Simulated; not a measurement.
## Ti: a failed or faulty run and its cure

System: Ti (1 atom in the cell).
Method of run 1: DFT, PBEsol, plane waves, PAW.

Text and figures count atoms from 1; the logs count them from 0 in places.

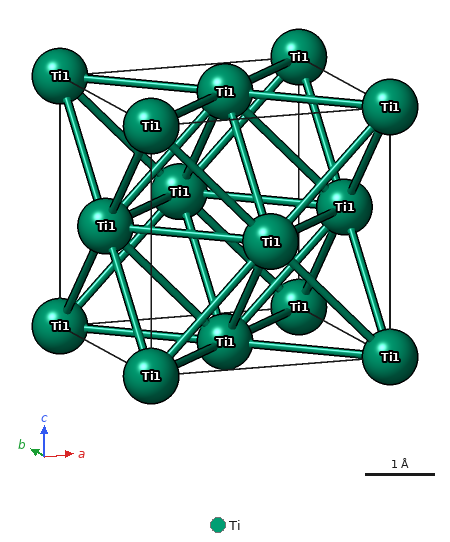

Figure 1. The input geometry (ball-and-stick view of the cell 4 times as large as that of the calculation, set on its symmetry axes, seen slightly off an axis; atoms are numbered from 1 in the order of the input). An atom can appear more than once, as a periodic image. Near neighbours in the periodic cell (some may lie outside the picture): Ti has 12 Ti at 2.64 Å.

**Input file, run 1**
```yaml
crystal:
  lattice:
    - [0.0, 1.8682929211, 1.8682929211]
    - [1.8682929211, 0.0, 1.8682929211]
    - [1.8682929211, 1.8682929211, 0.0]
  atoms:
    - { symbol: Ti, position: [0.0, 0.0, 0.0] }
kpoints:
  mp_grid: { grid: [16, 16, 16] }
scf:
  occupations: { method: fermi_dirac, width: 0.1 }
  max_iter: 50
hamiltonian:
  xc: pbesol
  pseudopotentials: { kind: paw }
output:
  forces: true
  stress: true
  eigenvalues: true
  populations: true
basis:
  ecutwfc: "400 K"
```

Launched with:
```bash
dft run input.yaml --threads 1 --pin off --max-ram 2048MiB --backend cpu --events-out ev --progress --plain --runs-dir out
```

Hardware: 1 thread of Arm Neoverse V1, 112 GiB of memory available, shared host.

**Output (run 1)**
```
Error: inconsistent input (basis.ecutwfc, kpoints): the smallest per-k basis holds n_pw = 0 plane waves (k-point 1, counted from 0 among those solved) but the deck needs at least 7 band(s) per channel, and no run solves more bands than the smallest per-k basis has plane waves; raise basis.ecutwfc until the smallest per-k basis, which caps the automatic band count, holds at least 7 plane waves
```

> What went wrong, and how is the input to be mended?

A setting was made wrong on purpose: a cutoff in the wrong unit (`basis.ecutwfc`). The program refused the input: “inconsistent input (basis.ecutwfc, kpoints): the smallest per-k basis holds n_pw = 0 plane waves (k-point 1, counted from 0 among those solved) but the deck needs at least 7 band(s) per channel, and no run solves more bands than the smallest per-k basis has plane waves …”

A run of the same system that converges differs from this input as follows (lines with − go, lines with + come):
```diff
-  max_iter: 50
-basis:
-  ecutwfc: "400 K"
```

**Output, shortened to warnings, some set-up lines, iterations and results (run 2)**
```
Basis set: ecut = 420 eV, 259 PW (Γ), exchange–correlation on 36×36×36 points (8 copies of the dense FFT grid, shifted against one another)
Symmetry: 48 space group operations
k-points: 145 of 4096
Initial density: superposition of atomic densities (neutral atoms: chi_scale 0, normalization atom), corrected by the library's trained network
[...]
SCF iter   1: F=—  HF=-2473.462402 eV  |F-HF|=—  |Δ(HF+E_count)|=         —  Δρ=9.38e-3  dr2=8.74e-3  ethr=1.77e-3  ⟨swp⟩=4.4  Hψ=7460  notcnv=0
SCF iter   2: F=—  HF=-2473.459224 eV  |F-HF|=—  |Δ(HF+E_count)|=   3.18e-3  Δρ=2.39e-3  dr2=2.09e-4  ethr=7.28e-5  ⟨swp⟩=3.0  Hψ=3926  notcnv=0
SCF iter   3: F=—  HF=-2473.459199 eV  |F-HF|=—  |Δ(HF+E_count)|=   2.53e-5  Δρ=1.15e-3  dr2=3.57e-5  ethr=1.74e-6  ⟨swp⟩=2.1  Hψ=2136  notcnv=0
SCF iter   4: F=—  HF=-2473.459217 eV  |F-HF|=—  |Δ(HF+E_count)|=   1.83e-5  Δρ=1.37e-4  dr2=4.96e-7  ethr=2.97e-7  ⟨swp⟩=2.0  Hψ=1669  notcnv=0
SCF iter   5: F=-2473.459218 eV  HF=-2473.459218 eV  |F-HF|=9.82e-10  |Δ(HF+E_count)|=   4.17e-7  Δρ=7.31e-6  dr2=1.56e-9  ethr=4.13e-9  ⟨swp⟩=2.3  Hψ=1931  notcnv=0
SCF iter   6: F=-2473.459218 eV  HF=-2473.459218 eV  |F-HF|=2.27e-12  |Δ(HF+E_count)|=   1.12e-9  Δρ=3.17e-7  dr2=3.43e-12  ethr=1.30e-11  ⟨swp⟩=1.0  Hψ=4412  notcnv=0
SCF 1 converged in 6 iterations: F = -2473.459218 eV  dr2 = 3.43e-12
SCF converged after 6 iterations
Free energy (F): -2473.459218 eV
Harris-Foulkes:  -2473.459218 eV  (|F-HF|=2.27e-12)
Internal energy: -2473.418904 eV  (E = F + TS)
E sigma→0 (E₀):  -2473.439061 eV
Entropy (-TS):   -0.040314 eV (-40.314 meV/atom)
Fermi energy:    18.273567 eV
--- Per-component energies (eV) ---
  E_band       = -93.067550
  E_kinetic    = 281.335932
  E_local      = -653.208469  (includes V_loc(G=0)·N_el)
  E_nonlocal   = 10.854823
  E_hartree    = 283.188023
  E_xc         = -99.338897
  E_vxc        = -125.038774  (∫ρ·V_xc dr)
  E_paw        = -1024.247744  (= ΣΔE_a)
  E_vpaw       = -173.387161  (= ΣTr[D̂ρ^β])
  E_aug_tail   = 0.000092  (compensation charges beyond the density's cutoff)
  E_ewald      = -1272.142048
  E_core_change = 0.139384  (= ΣΔE_core)
  E_smearing   = -0.040314  (= −TS)
  E_closure    = -0.000000  (closes the sum)
  Σ components = -2473.459218   (vs F -2473.459218, Δ=0.00e0)
--- Forces (eV/Å), atoms counted from 1 ---
  atom   1  Ti    -0.00000000    -0.00000000    -0.00000000
  max |Σ_I F_I| component: 7.60e-32 eV/Å
--- Stress (GPa, compression-positive) ---
       42.356025       0.000000      -0.000000
        0.000000      42.356025       0.000000
        0.000000       0.000000      42.356025
  P = ⅓ Tr σ = 42.3560 GPa (423.560 kbar)
--- Löwdin populations: 1 site ---
  site symbol       q [e]
     0     Ti     11.9166
  spilling = 0.006954 (of n_electrons = 12.000000)
```

**The two runs side by side**

| quantity | run 1 | run 2 |
| --- | --- | --- |
| outcome | refused | converged |
| free energy per atom (eV) | – | −2473.4592 |
| pressure (GPa) | – | 42.36 |
| volume per atom (Å³) | – | 13.04 |
| largest force (eV/Å) | – | 0.000 |
| SCF iterations | – | 6 |
| irreducible k-points | – | 145 |
| plane waves at Γ | – | 259 |

Notes on run 2: The cell is under a pressure of 42 GPa at this level, so it is not at its volume of zero pressure.
